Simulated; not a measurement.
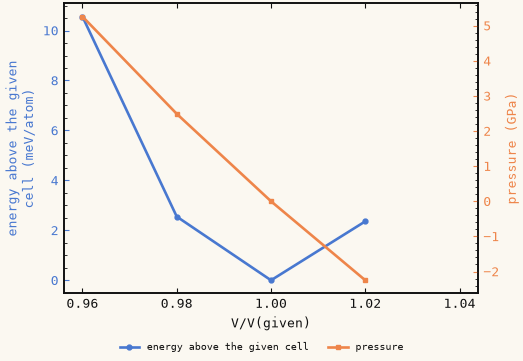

The figure shows the energy above the given cell and pressure against V/V(given) for ScS, space group Fm-3m (No. 225) (cell built by us, not taken from a database).

Structure:
```cif
data_structure
_symmetry_space_group_name_H-M 'P 1'
_symmetry_Int_Tables_number 1
_cell_length_a 3.6061
_cell_length_b 3.6061
_cell_length_c 3.6061
_cell_angle_alpha 60.000
_cell_angle_beta 60.000
_cell_angle_gamma 60.000
_cell_volume 33.16
loop_
_atom_site_label
_atom_site_type_symbol
_atom_site_fract_x
_atom_site_fract_y
_atom_site_fract_z
_atom_site_occupancy
Sc1 Sc 0.50000 0.50000 0.50000 1
S1 S 0.00000 0.00000 0.00000 1
```

How it was computed, with an electronic-structure code: plane-wave density functional theory, PAW datasets, Gaussian smearing 0.05 eV: equation of state, the given zero-pressure cell scaled in volume with shape and atoms relaxed. Level: LDA, no spin polarisation. The state reached is without moments.

- exact exchange fraction: 0
- fraction rule: fixed
- exchange screening: 0 1/Å
- wave cutoff: 420 eV
- k mesh: 8×8×8

V(given) is 16.58 Å³/atom.

The point at V/V(given) 1.04 is left out of the plot. What does the calculation give there?

```tsv
V/V(given)	energy above the given cell (meV/atom)	pressure (GPa)
1.04	9.15	-4.27
```

Time and hardware: 5 of the runs behind this (LDA single point; inputs of 2 atoms) took 0.39 to 0.41 s of wall time each (median 0.4 s), on 4 threads of Arm Neoverse V2. Launch command: `dft run input.yaml --threads 4 --pin off --max-ram 8192MiB --backend cpu --events-out ev --progress --plain --runs-dir out`. The hosts were shared with other jobs. The program was a development build.
